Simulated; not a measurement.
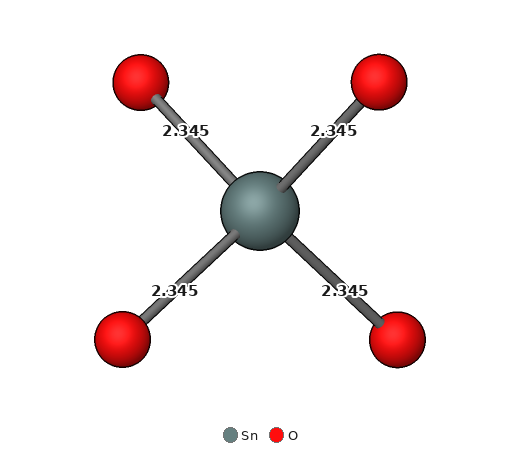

The surroundings of site Sn1 (at 0.000, 0.000, 0.000) in SnO in space group F-43m, with bond lengths in Å.

Source of the atomic positions: the input geometry of an electronic-structure calculation (not necessarily at equilibrium); the starting structure was generated, so it need not be a known form of this composition.

```
CELL_PARAMETERS angstrom
5.41643 0.00000 0.00000
0.00000 5.41643 0.00000
0.00000 0.00000 5.41643
ATOMIC_POSITIONS crystal
Sn 0.00000 0.00000 0.00000
O 0.25000 0.25000 0.75000
Sn 0.00000 0.50000 0.50000
O 0.25000 0.75000 0.25000
Sn 0.50000 0.00000 0.50000
O 0.75000 0.25000 0.25000
Sn 0.50000 0.50000 0.00000
O 0.75000 0.75000 0.75000
```

Bond valence s = exp((R0 − d)/b), R0 fitted to published crystal structures with b = 0.37 Å; R0 in Å: Sn2+–O 1.962.

Calculate the bond-valence sum of Sn1 from the bonds drawn.

Answer. 4 × 0.355 = 1.42 v.u., against a formal valence of 2: underbonded (bonds long for this ion) by 0.58.

And over the whole structure?

Answer.
```csv
site,"x, y, z",formal valence,bond-valence sum,difference
Sn1,"0.000, 0.000, 0.000",+2,1.43,-0.57
O1,"0.250, 0.250, 0.750",−2,1.43,-0.57
```

These sums include all anions within 5 Å. The global instability index (root mean square of the differences over all atoms) is 0.57 v.u.: above 0.2, which by the usual rule of thumb marks a strained structure, or a parameter that doesn't suit the bond. The cell was not relaxed for this table, and a volume that is off by a few per cent shifts all sums together.

The HSE06 single point behind this (2 atoms in its input) took 7.4 s on 4 threads of Arm Neoverse N1. Command: `dft run input.yaml --threads 4 --pin off --max-ram 3686MiB --backend cpu --events-out ev --progress --plain --runs-dir out`. The host was shared, so the time is rough. The program was a development build.
